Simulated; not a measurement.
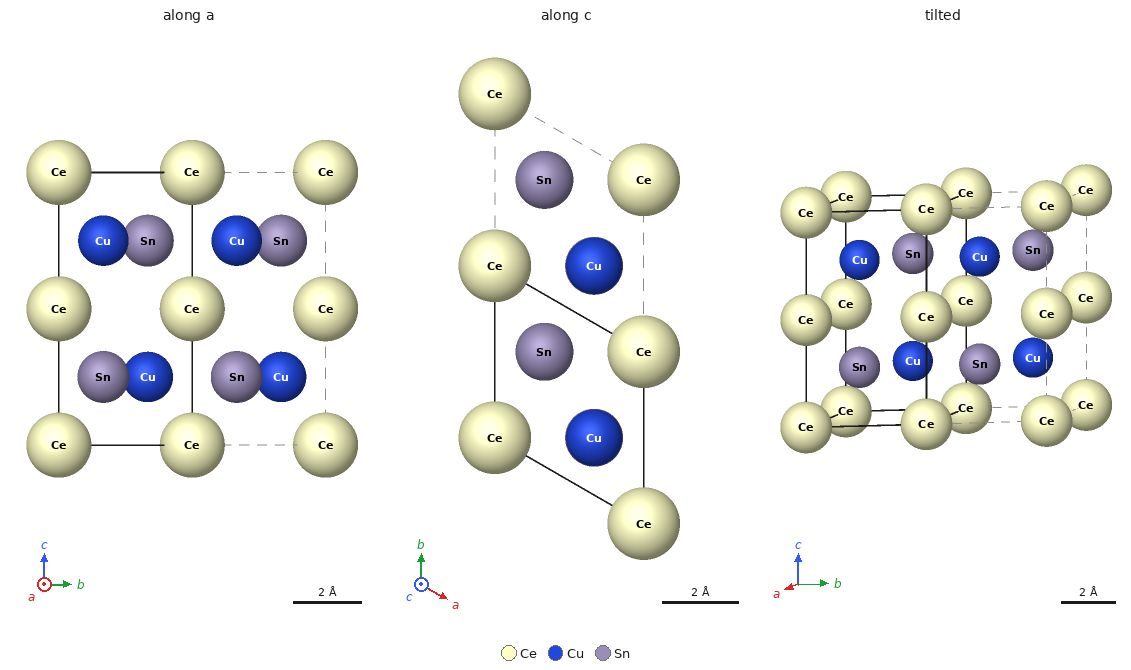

Figure: spheres-only view along the a axis, along the c axis and slightly off an axis. A 1×2×1 array of cells is drawn; the conventional unit cell has the solid edges.

Notes on the structure:

Formula: CeCuSn. Space group: P6_3/mmc (No. 194). Lattice: primitive hexagonal. This arrangement goes by the name ZrBeSi type. The cell holds 6 atoms (2 Ce, 2 Cu, 2 Sn), Z = 2. The Ce atoms are each bonded to six Cu and six Sn (about 3.3 Å to Cu, 3.3 Å to Sn). The neighbours of Cu are six Ce and three Sn (about 3.3 Å to Ce, 2.6 Å to Sn). About every Sn there are six Ce and three Cu (about 3.3 Å to Ce, 2.6 Å to Cu).

Origin of the cell: a structure type known for this compound. Earlier steps of the study, as a rule a relaxation of our own, may have changed the cell and positions, so they can lie some per cent off the listed ones. A calculation with the program used it as input.

Run time: the r2SCAN single point behind this (6 atoms in its input) needed 7.1 min (wall time) on 4 threads of Arm Neoverse V2, with a peak memory of 5.5 GiB. The host was shared, and the program was a development build.
